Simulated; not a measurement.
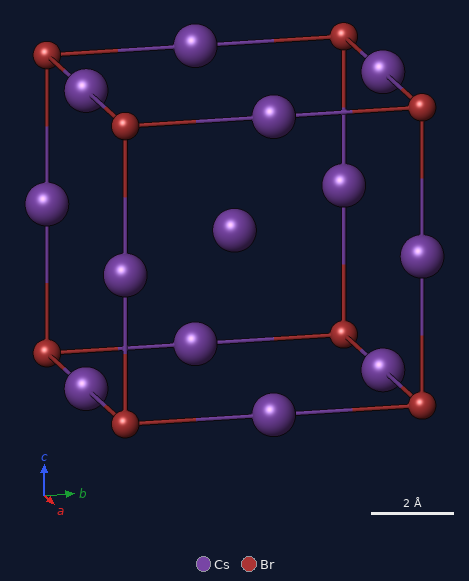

Normal modes of crystalline Cs4Br (a generated structure), space group Pm-3m (No. 221), at the zone centre. A ball-and-stick model of the cell of the calculation, seen slightly off an axis.

The calculation used DFT PBE, scalar-relativistic, plane waves, PAW.

The input:
```yaml
crystal:
  lattice:
    - [7.5581468, 0.0, 0.0]
    - [0.0, 7.5581468, 0.0]
    - [0.0, 0.0, 7.5581468]
  atoms:
    - { symbol: Cs, position: [0.5, 0.0, 0.0] }
    - { symbol: Cs, position: [0.0, 0.5, 0.0] }
    - { symbol: Cs, position: [0.0, 0.0, 0.5] }
    - { symbol: Cs, position: [0.5, 0.5, 0.5] }
    - { symbol: Br, position: [0.0, 0.0, 0.0] }
basis:
  ecutwfc: 420
kpoints:
  mp_grid: { grid: [6, 6, 6] }
hamiltonian:
  xc: pbe
scf:
  occupations: { method: fermi_dirac, width: 0.15 }
output:
  eigenvalues: true
phonons:
  method: dfpt
  eigenvectors: true
```

Launched with:
```bash
dft run input.yaml --threads 1 --pin off --max-ram 3072MiB --backend cpu --events-out ev --progress --plain --runs-dir out
```

The frequencies depend somewhat on the k-mesh and the smearing.

Give the spectrum at this point.

Answer. The calculation's cell holds 5 atoms, so there are 12 optical modes, in 4 levels. The optical modes span 3T₁u + T₂u. No level is unstable.

| level | symmetry | frequency (cm⁻¹) | activity |
| --- | --- | --- | --- |
| 1 | T₁u | 24 | infrared-active |
| 2 | T₂u | 27 | silent |
| 3 | T₁u | 40 | infrared-active |
| 4 | T₁u | 48 | infrared-active |

In this calculation the crystal has no gap, so free carriers would screen its infrared response.

The displacement patterns (one member of each degenerate set):

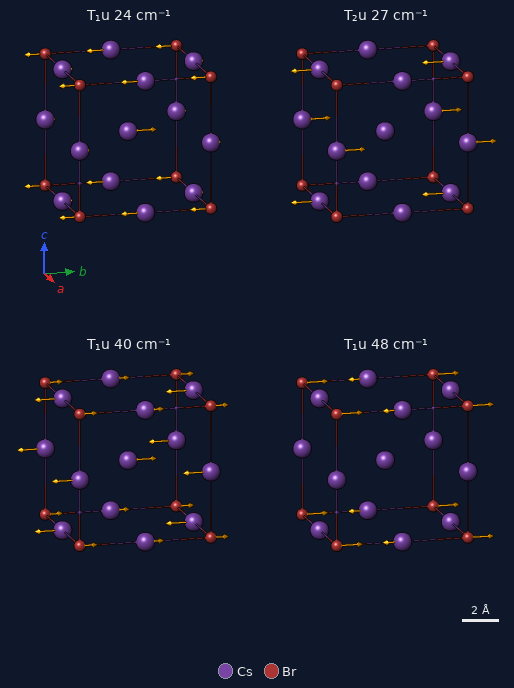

The PBE phonon run behind this took 7.9 min on one thread of Intel Xeon 6975P-C (Granite Rapids), with a peak memory of 2.8 GiB. The host was shared, and the program was a development build.
